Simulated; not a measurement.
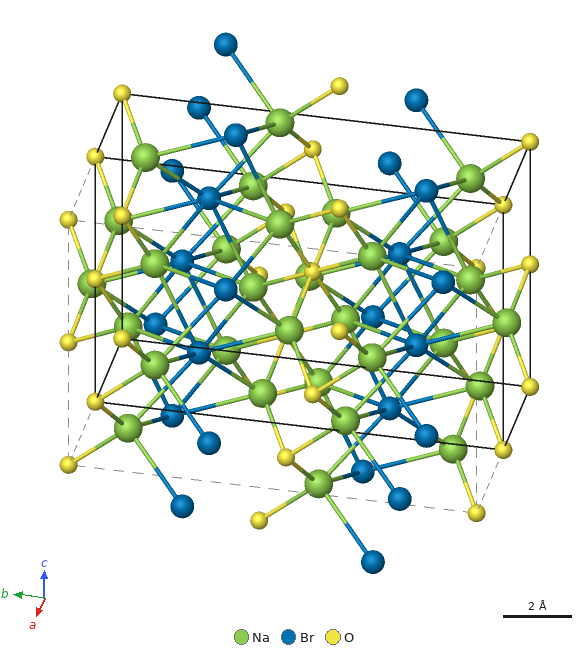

A ball-and-stick rendering, viewed from a general direction. Shown are 2×1×1 repeats of the conventional unit cell, one of them outlined in solid lines. Some atoms of the next cells are drawn as well.

Na₃BrO, space group Cmcm (No. 63), a = 3.62 Å, b = 12.38 Å, c = 8.54 Å, α = 90.00°, β = 90.00°, γ = 90.00°.

Electronic-structure method: DFT, r2SCAN+rVV10, plane waves, PAW. Parameters: 500 eV cutoff, k-points about 0.23 Å⁻¹ apart, Fermi-Dirac smearing of 0.03 eV, no spin polarisation.

Is the electronic structure metallic or gapped?

Answer. A semiconductor at this level, with a gap of 2.07 eV, direct.

What pressure does the calculation give for this cell?

Answer. The computed pressure is 0.0 GPa, close to zero.

Starting structure: a structure type filled with these elements by a generator (whether the compound takes this form wasn't checked). Earlier steps of the study may have refined or changed the cell and positions. The program was used for an electronic-structure calculation on it.

Cost: the r2SCAN+rVV10 single point behind this (10 atoms in its input) took 74 s (wall time) on 4 threads of Intel Xeon at 2.5 GHz (Skylake/Cascade Lake), with a peak memory of 1.8 GiB. The host was shared with other jobs. The program was a development build.
